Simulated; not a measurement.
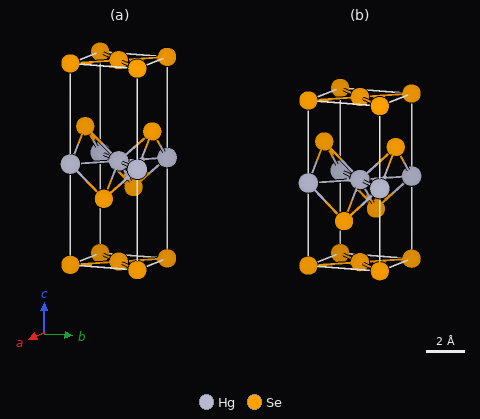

The structure of crystalline HgSe2 (a generated structure, set up in P4/nmm) (coarse preliminary run) before (left) and after (right) a relaxation, at one scale.

The picture is a ball-and-stick view of the cell of the calculation, seen slightly off an axis.

The calculation used DFT PBE+D3(BJ), scalar-relativistic, plane waves, PAW. Set-up: plane-wave cutoff 420 eV; k-point mesh 4 × 4 × 2; occupations gaussian; smearing width 0.1 eV; no spin polarisation; cell and atoms relaxed; force threshold 0.04 eV/Å; at most 70 steps.

Q: Summarise the run.

A: The largest moves relative to the cell, 0.48 Å, are those of Se atoms. Hg stays in place. The volume changes by −6.6 %, with a = b 3.862 → 4.122 Å (+6.7 %), c 10.778 → 8.838 Å (−18.0 %). Near-neighbour distances that change, for instance: Se–Se 4.151 → 3.263 Å, Hg–Se 2.582 → 2.795 Å, Se–Se 2.731 → 2.915 Å, Hg–Hg 2.731 → 2.915 Å. The space group stays P4/nmm (No. 129). The energy falls by 1.352 eV per cell of the calculation in 7 accepted moves (9 points after the start). The largest force component goes from 3.3 to 0.023 eV/Å. Pressure: 12.54 GPa at the start and 0.05 GPa at the end. The line search rejected the trial step at point 6 of the run, counted from 0. At 1 point the geometry stayed and the basis and grid were re-selected for the new cell (energy shift of 0.6 meV per cell of the calculation at most each time).

Limits of the set-up: the k-point mesh may be coarse for a cell with partly filled bands.

Cost: the PBE+D3(BJ) cell relaxation behind this (6 atoms in its input) took 2.8 min on one thread of Intel Xeon at 2.5 GHz (Skylake/Cascade Lake), with a peak memory of 0.49 GiB. Command: `dft run input.yaml --threads 1 --pin off --max-ram 2560MiB --backend cpu --events-out ev --progress --plain --runs-dir out`. The host was shared, and the program was a development build.
